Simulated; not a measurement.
Run report: Al₃₂As₃₂, single-point calculation (part 2 of 2)

Continued. System: Al₃₂As₃₂ (F-43m, 64 atoms in the cell). Method: DFT, HSE06, PAW, plane waves; cutoff 420 eV, 1×1×1 k-mesh, Fermi–Dirac smearing of 0.01 eV. The structure was built on a prototype by a generator.

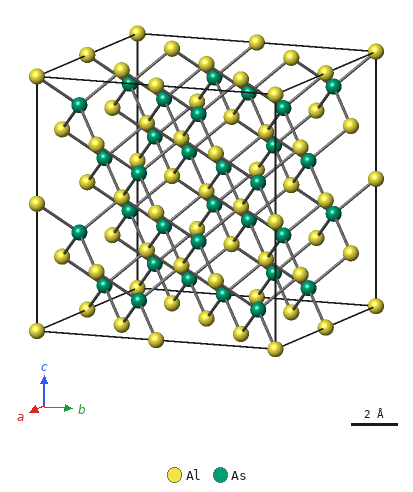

The structure (ball-and-stick view of the cell of the calculation, seen slightly off an axis).

```
hybrid outer 2: dexx = +9.988e-6 eV, tail = 3.02e-7 eV, Δε = 2.73e-3 eV (about 9.70e-5 eV left of the loop's levels), ΔF = 1.07e-3 eV/Å (tail 4.06e-4)
NSCF: frozen V_eff on 1 k-points
hybrid SCF converged: 2 outer / 13 inner (+4 warm-up), last move |dexx| = 9.99e-6 eV, tail = 3.02e-7 eV
Stability not checked: this state was not tested for a lower state beside it, because the functional holds exact exchange (a hybrid, or Hartree-Fock), whose exchange loop this test does not read (fock_operator; see scf.lower_state_search)
Free energy (F): -172682.655562 eV
Harris-Foulkes:  -172682.655563 eV  (|F-HF|=3.86e-8)
Internal energy: -172682.655562 eV  (E = F + TS)
E sigma→0 (E₀):  -172682.655562 eV
Fermi energy:    7.033093 eV
--- Per-component energies (eV) ---
  E_band       = -10009.775489
  E_kinetic    = 4029.831505
  E_local      = -67823.417795  (includes V_loc(G=0)·N_el)
  E_nonlocal   = -21151.056878
  E_hartree    = 36292.780144
  E_xc         = -3091.223664
  E_vxc        = -2803.887534  (∫ρ·V_xc dr)
  E_exx        = -2077.820292  (= α·E_x^exact, valence–valence)
  E_paw        = -72342.455779  (= ΣΔE_a)
  E_vpaw       = 9308.834103  (= ΣTr[D̂ρ^β])
  E_aug_tail   = 0.000181  (compensation charges beyond the density's cutoff)
  E_ewald      = -46493.530061
  E_core_change = -25.762941  (= ΣΔE_core)
  E_smearing   = -0.000000  (= −TS)
  E_closure    = 0.000016  (closes the sum)
  Σ components = -172682.655562   (vs F -172682.655562, Δ=-2.91e-11)
--- Forces (eV/Å), atoms counted from 1 ---
  atom   1  Al    -0.00927275    -0.00928826    -0.00928508
  atom   2  Al    -0.00926218    -0.00928429    -0.00925255
  atom   3  Al    -0.00926856    -0.00925275    -0.00927460
  atom   4  Al    -0.00926117    -0.00925402    -0.00926538
  atom   5  Al    -0.00926704    -0.00928212    -0.00926896
  atom   6  Al    -0.00927386    -0.00928340    -0.00926920
  atom   7  Al    -0.00927146    -0.00925527    -0.00927751
  atom   8  Al    -0.00927982    -0.00925915    -0.00926020
  atom   9  Al    -0.00926833    -0.00927389    -0.00927356
  atom  10  Al    -0.00927381    -0.00927006    -0.00926339
  atom  11  Al    -0.00927476    -0.00926714    -0.00927302
  atom  12  Al    -0.00927740    -0.00926501    -0.00926955
  atom  13  Al    -0.00926898    -0.00927669    -0.00927676
  atom  14  Al    -0.00926498    -0.00927551    -0.00926404
  atom  15  Al    -0.00926538    -0.00926142    -0.00928427
  atom  16  Al    -0.00926237    -0.00926281    -0.00925502
  atom  17  Al    -0.00926423    -0.00928906    -0.00927635
  atom  18  Al    -0.00927922    -0.00928465    -0.00926418
  atom  19  Al    -0.00927803    -0.00925107    -0.00927483
  atom  20  Al    -0.00927428    -0.00925474    -0.00926299
  atom  21  Al    -0.00927800    -0.00927862    -0.00928327
  atom  22  Al    -0.00925934    -0.00928702    -0.00925353
  atom  23  Al    -0.00925916    -0.00926165    -0.00928290
  atom  24  Al    -0.00926381    -0.00925232    -0.00925627
  atom  25  Al    -0.00926716    -0.00926699    -0.00927896
  atom  26  Al    -0.00926893    -0.00927567    -0.00926283
  atom  27  Al    -0.00925641    -0.00927452    -0.00927912
  atom  28  Al    -0.00927038    -0.00925974    -0.00925710
  atom  29  Al    -0.00927150    -0.00927982    -0.00928150
  atom  30  Al    -0.00927167    -0.00927498    -0.00925586
  atom  31  Al    -0.00928059    -0.00925454    -0.00928481
  atom  32  Al    -0.00927012    -0.00926795    -0.00925756
  atom  33  As     0.00927446     0.00922143     0.00923422
  atom  34  As     0.00925494     0.00920391     0.00928889
  atom  35  As     0.00926030     0.00928950     0.00925660
  atom  36  As     0.00926342     0.00929407     0.00927850
  atom  37  As     0.00925736     0.00921762     0.00923675
  atom  38  As     0.00927854     0.00921212     0.00927701
  atom  39  As     0.00926645     0.00931019     0.00921528
  atom  40  As     0.00927192     0.00929303     0.00930687
  atom  41  As     0.00925604     0.00928284     0.00923734
  atom  42  As     0.00923795     0.00929782     0.00929020
  atom  43  As     0.00926840     0.00925868     0.00926017
  atom  44  As     0.00924699     0.00924957     0.00927143
  atom  45  As     0.00928138     0.00929533     0.00923756
  atom  46  As     0.00927828     0.00928964     0.00927955
  atom  47  As     0.00926975     0.00924961     0.00920940
  atom  48  As     0.00928774     0.00926444     0.00931376
  atom  49  As     0.00925553     0.00921453     0.00925388
  atom  50  As     0.00925091     0.00923473     0.00927799
  atom  51  As     0.00921600     0.00930331     0.00925393
  atom  52  As     0.00925801     0.00928735     0.00926638
  atom  53  As     0.00926245     0.00923625     0.00927034
  atom  54  As     0.00927267     0.00920445     0.00926953
  atom  55  As     0.00930511     0.00927799     0.00926459
  atom  56  As     0.00926669     0.00931446     0.00927128
  atom  57  As     0.00925748     0.00931561     0.00926915
  atom  58  As     0.00926760     0.00930280     0.00926959
  atom  59  As     0.00929065     0.00922921     0.00926840
  atom  60  As     0.00922865     0.00925004     0.00925785
  atom  61  As     0.00927654     0.00926410     0.00926277
  atom  62  As     0.00926872     0.00929071     0.00928286
  atom  63  As     0.00924997     0.00927631     0.00925099
  atom  64  As     0.00929689     0.00925140     0.00928034
  max |Σ_I F_I| component: 1.62e-4 eV/Å
--- Band table (eV) ---
  k-point 0: bands = ["-31.9094", "-31.9092", "-31.9091", "-31.9091", "-31.9091", "-31.9090", "-31.9090", "-31.9090", "-31.9090", "-31.9090", ... 142 levels left out ..., "-31.8880", "-31.8880", "-31.8878", "-31.8878", "-31.8878", "-31.8877", "-31.8877", "-31.8877", "-6.9968", "-6.5673", "-6.5673", "-6.5673", "-6.1934", "-6.1934", "-6.1934", "-5.9111", "-5.8117", "-5.8117", "-5.8117", "-5.5778", "-5.5778", "-5.5778", "-5.5778", "-5.5778", "-5.5778", "-5.5163", "-5.5163", "-5.5163", "-5.2529",
      "-5.2529", "-5.2529", "-5.0854", "-5.0854", "-5.0854", "-5.0511", "-5.0511", "-5.0511", "-5.0511", "-5.0511", "-5.0511", "-0.0250", "-0.0250", "-0.0250", "0.1791", "0.1791", "0.1791", "0.2662", "0.2662", "0.2662", "0.2804", "0.2804", "0.2804", "0.2804", "0.2804", "0.2804", "0.4839", "0.6554", "0.6554", "0.6554", "0.6554", "0.6554", "0.6554", "1.2748", "1.2748", "1.2748", "1.5675", "1.5675", "1.5675", "2.3973",
      "2.3973", "2.3973", "2.3973", "2.3973", "2.3973", "2.4637", "2.4637", "2.4637", "2.7874", "2.7874", "2.7874", "3.0270", "3.0270", "3.0270", "3.1337", "3.1337", "3.1337", "3.1337", "3.1337", "3.1337", "3.4933", "3.4933", "3.4933", "3.4933", "3.4933", "3.4933", "3.6388", "3.6388", "3.6388", "3.7569", "3.7569", "3.7569", "4.0591", "4.0591", "4.0591", "4.0911", "4.0911", "4.0911", "4.0946", "4.0946",
      "4.0946", "4.3755", "4.3755", "4.3755", "4.3978", "4.4071", "4.4071", "4.4071", "4.4071", "4.4071", "4.4071", "4.6545", "4.6545", "4.6545", "4.8932", "4.8932", "4.8932", "4.9814", "4.9814", "4.9814", "5.0351", "5.0351", "5.3063", "5.3063", "5.3063", "5.6608", "5.6608", "8.4094", "8.4094", "8.4094", "8.9027", "9.0870", "9.0870", "9.0870", "9.4594", "9.4594", "9.4594", "9.4802", "9.5531", "9.5531",
      "9.5531", "9.6903", "9.6903", "9.6903", "9.7970", "9.7970", "9.7970", "9.7970", "9.7970", "9.7970", "9.9859", "9.9859", "9.9859", "10.0048", "10.0048", "10.0048", "10.3152", "10.3153", "10.3153", "10.3153", "10.3153", "10.3153", "10.4037", "10.4037", "10.4037", "10.8677", "10.8677", "10.8677", "11.1512", "11.1512", "11.1512", "11.1515", "11.1515", "11.1515", "11.1515", "11.1515", "11.1515", "11.2936", "11.2936", "11.4005",
      "11.5149", "11.5149", "11.6029", "11.6029", "11.6029", "11.7966", "11.7966", "11.7966", "11.8128", "11.8128", "11.8128"]
--- Löwdin populations: 64 sites ---
  site symbol       q [e]
     0     Al      2.5762
     1     Al      2.5762
     2     Al      2.5762
     3     Al      2.5762
     4     Al      2.5762
     5     Al      2.5762
     6     Al      2.5762
     7     Al      2.5762
     8     Al      2.5762
     9     Al      2.5762
    10     Al      2.5762
    11     Al      2.5762
    12     Al      2.5762
    13     Al      2.5762
    14     Al      2.5762
    15     Al      2.5762
    16     Al      2.5762
    17     Al      2.5762
    18     Al      2.5762
    19     Al      2.5762
    20     Al      2.5762
    21     Al      2.5762
    22     Al      2.5762
    23     Al      2.5762
    24     Al      2.5762
    25     Al      2.5762
    26     Al      2.5762
    27     Al      2.5762
    28     Al      2.5762
    29     Al      2.5762
    30     Al      2.5762
    31     Al      2.5762
    32     As     15.3693
    33     As     15.3693
    34     As     15.3693
    35     As     15.3693
    36     As     15.3693
    37     As     15.3693
    38     As     15.3693
    39     As     15.3693
    40     As     15.3693
    41     As     15.3693
    42     As     15.3693
    43     As     15.3693
    44     As     15.3693
    45     As     15.3693
    46     As     15.3693
    47     As     15.3693
    48     As     15.3693
    49     As     15.3693
    50     As     15.3693
    51     As     15.3693
    52     As     15.3693
    53     As     15.3693
    54     As     15.3693
    55     As     15.3693
    56     As     15.3693
    57     As     15.3693
    58     As     15.3693
    59     As     15.3693
    60     As     15.3693
    61     As     15.3693
    62     As     15.3693
    63     As     15.3693
  spilling = 0.003030 (of n_electrons = 576.000000)
```

## Results in brief

| quantity | value |
| --- | --- |
| outcome | converged |
| space group (tolerance 0.01 Å) | F-43m (216) |
| electrons treated | 576 |
| free energy | −172682.6556 eV |
| Fermi energy | 7.033 eV |
| largest force (length of the vector) | 0.016 eV/Å |
| wall time | 46 s (CPU time 3.2 min) |
| peak memory | 4.5 GiB |

## Remarks

The k-point mesh may be coarse for a cell of this size, so the results may not be converged.

Hardware: one NVIDIA GB300 GPU, with 8 threads of Arm Neoverse V2. The host was shared with other jobs. The program was a development build.
